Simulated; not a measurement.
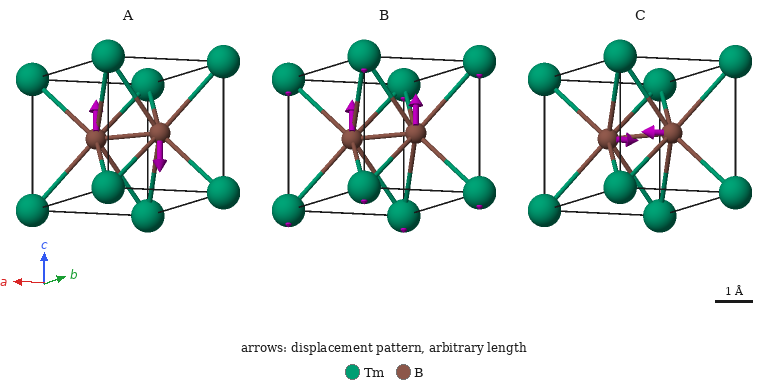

Modes of crystalline TmB₂ (a generated structure), space group P6/mmm (No. 191), at the zone centre (one member of each degenerate set). Displacements are drawn as purple arrows; their common scale and sign are arbitrary. The picture is a ball-and-stick view of the cell of the calculation, seen from a free direction.

All numbers below come from DFT PBE, scalar-relativistic, plane waves, PAW; 4f electrons in the core of a trivalent norm-conserving potential.

The frequencies depend somewhat on the k-mesh and the smearing.

**Which are infrared-active and which Raman-active?**

A is B₁g, silent by symmetry (neither infrared- nor Raman-active) (587 cm⁻¹). B is A₂u, infrared-active by symmetry (354 cm⁻¹). C is E₂g, Raman-active by symmetry (656 cm⁻¹). The crystal has a centre of inversion, so no mode is both. In a metal the free carriers screen the infrared response.

Time and hardware: the PBE phonon run behind this took 58 min of wall time on one thread of Arm Neoverse V1, with a peak memory of 1.8 GiB. The host was shared with other jobs. The program was a development build.
